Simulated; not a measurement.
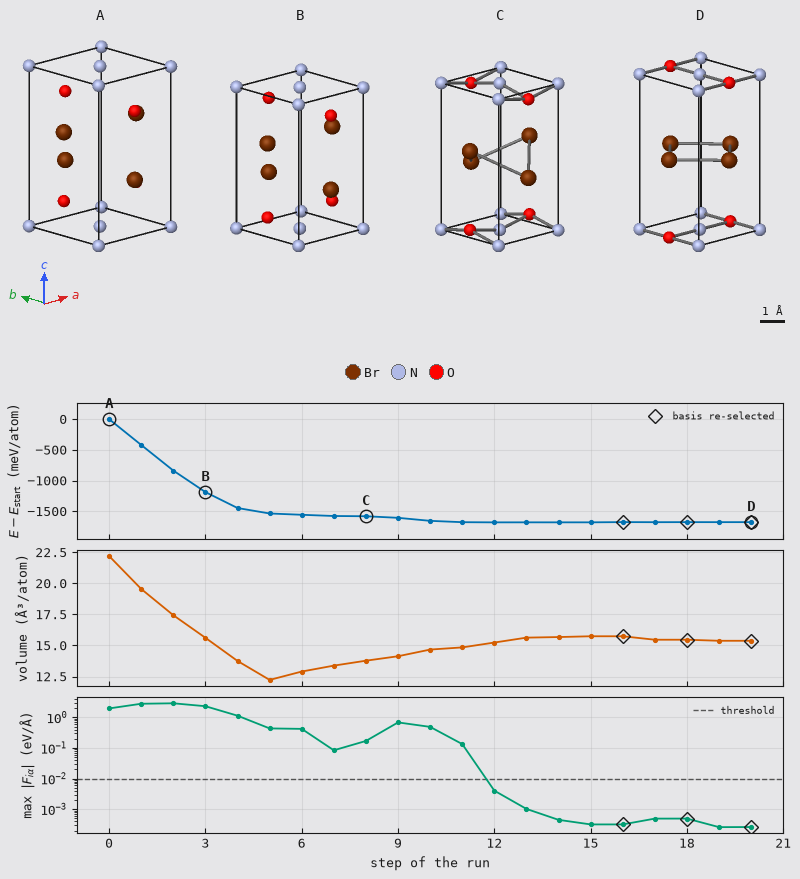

Frames of a relaxation of crystalline BrNO (built on the LiBeP-129 type type), marked on the history of the run. Style: ball-and-stick. Shown: the cell of the calculation, from a free direction.

All numbers below come from DFT, PBEsol, plane waves, PAW.

Input file:
```yaml
crystal:
  lattice:
    - [4.3118382, 0.0, 0.0]
    - [0.0, 4.3118382, 0.0]
    - [0.0, 0.0, 7.1642166]
  atoms:
    - { symbol: Br, position: [0.5, 0.0, 0.35251479] }
    - { symbol: Br, position: [0.0, 0.5, 0.64748521] }
    - { symbol: "N", position: [0.5, 0.5, 0.0] }
    - { symbol: "N", position: [0.0, 0.0, 0.0] }
    - { symbol: O, position: [0.5, 0.0, 0.78249339] }
    - { symbol: O, position: [0.0, 0.5, 0.21750661] }
kpoints:
  mp_grid: { grid: [6, 6, 4] }
hamiltonian:
  xc: pbesol
scf:
  occupations: { method: fermi_dirac, width: 0.03 }
relax:
  f_tol: 0.01
  cell: {}
  max_steps: 120
```

Launched with:
```bash
dft run input.yaml --threads 2 --pin off --max-ram 2211MiB --backend cpu --events-out ev --progress --plain --runs-dir out
```

Q: What happens along the run?

A: The energy falls by 1676 meV per atom in 17 accepted moves (20 points after the start). Largest force component: 2 eV/Å at the start, 0.00026 eV/Å at the end. The pressure goes from −14.80 to −0.04 GPa. At 3 points the geometry stayed and the basis and grid were re-selected for the new cell (energy shift of 3.7 meV per atom at most each time). The largest moves relative to the cell, 1.51 Å, are those of O5 and O6. O5 goes along +c. Largest moves by element: O 1.51 Å, Br 1.02 Å. N stays in place. Cell: a = b 4.312 → 3.649 Å (−15.4 %), c 7.164 → 6.928 Å (−3.3 %). Volume −30.7 %. Among the contacts that change: Br1–Br2 3.710 → 2.580 Å, N3–O5 2.660 → 1.825 Å. New near contacts form: Br1–Br2 (3.71 → 2.58 Å). The space group (tolerance 0.01 Å) goes from P4/nmm (No. 129) to P4/mmm (No. 123). Energy changes below include the shifts from bases selected anew. From step 0 to 3: O atoms move most (0.50 Å), volume −29.7 %, energy −1187 meV per atom. From step 3 to 8: O atoms move most (0.56 Å), volume −11.8 %, energy −393 meV per atom. From step 8 to 20: Br atoms move most (0.62 Å), volume +11.6 %, energy −95.9 meV per atom.

```tsv
step	E − E(0), meV/atom	largest force component, eV/Å	pressure, GPa	volume, Å³/atom	note
0	0.00	1.9698	-14.80	22.199	
1	-420.14	2.8014	-16.72	19.549	
2	-837.17	2.8976	-17.32	17.436	
3	-1187.32	2.3269	-15.04	15.616	
4	-1446.44	1.1400	-7.14	13.752	
5	-1535.56	0.4377	6.69	12.225	
6	-1556.63	0.4230	1.50	12.899	
7	-1576.43	0.0844	1.83	13.376	
8	-1580.48	0.1704	0.45	13.773	
9	-1606.10	0.6876	0.25	14.132	
10	-1655.26	0.4914	-1.08	14.669	
11	-1677.15	0.1347	0.18	14.844	
12	-1680.06	0.0040	1.06	15.235	
13	-1679.58	0.0010	-0.52	15.630	
14	-1679.74	0.0004	0.09	15.677	
15	-1679.57	0.0003	0.01	15.740	
16	-1675.90	0.0003	-0.38	15.740	same geometry, new basis
17	-1677.17	0.0005	0.02	15.462	
18	-1676.31	0.0005	-0.05	15.462	same geometry, new basis
19	-1676.66	0.0003	-0.02	15.377	
20	-1676.35	0.0003	-0.04	15.377	same geometry, new basis
```

Cost: the PBEsol relaxation behind this (6 atoms in its input) took 45 s on 2 threads of Arm Neoverse V2, with a peak memory of 0.42 GiB. The host was shared with other jobs. The program was a development build.
